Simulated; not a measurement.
System: zincblende LuSb, space group F-43m (No. 216), 2 atoms in the primitive cell, relaxed with r2SCAN; unstrained, cubic a = 6.804 Å. The cell is sheared in the xy plane (engineering strain), and the atoms are relaxed again with r2SCAN. Points keep the names and reduced coordinates of the unstrained primitive cell. Computed with an electronic-structure code: PBE, built-in PAW set, no spin polarisation, no spin-orbit coupling, 6×6×6 k mesh, 420 eV cutoff.

At 0 % the direct gaps are 1.55 eV (X [001]), 1.55 eV (X [100]/[010]), 3.01 eV (L [1−1−1]/[1−11]) and 3.19 eV (Γ).

How does each gap move from −5.72 % to 0 %?

Answer. X [001] rises by 0.22 eV, X [100]/[010] stays within 0.01 eV, L [1−1−1]/[1−11] rises by 0.15 eV and Γ rises by 0.19 eV. Straight lines through the points have slopes of +38 at X [001], −2 at X [100]/[010], +28 at L [1−1−1]/[1−11] and +34 at Γ (meV for each 1 % of strain).

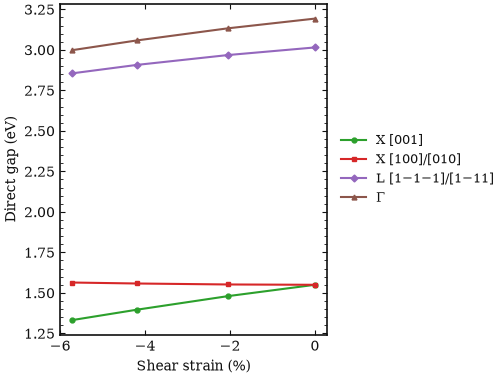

Direct gap at each named k point.

| strain | X [001] (eV) | X [100]/[010] (eV) | L [1−1−1]/[1−11] (eV) | Γ (eV) |
| --- | --- | --- | --- | --- |
| −5.72 % | 1.33 | 1.56 | 2.86 | 3.00 |
| −4.2 % | 1.40 | 1.56 | 2.91 | 3.06 |
| −2.05 % | 1.48 | 1.55 | 2.97 | 3.13 |
| 0 % | 1.55 | 1.55 | 3.01 | 3.19 |

Spin-orbit coupling is left out, which matters for Lu and Sb. LDA, GGA and most meta-GGA functionals understate gaps. Semilocal functionals put the filled 4f levels of Lu too high. The cell was built by a generator and needn't be a form met in nature.

Run times: 4 timed runs behind this (PBE single point; inputs of 2 atoms) took 2.2 to 8.2 s of wall time each, on 2 to 4 threads (processor not recorded). Launch command of the longest: `dft run input.yaml --threads 4 --pin off --max-ram 3686MiB --backend cpu --events-out ev --progress --plain --runs-dir out`. The program was a development build.
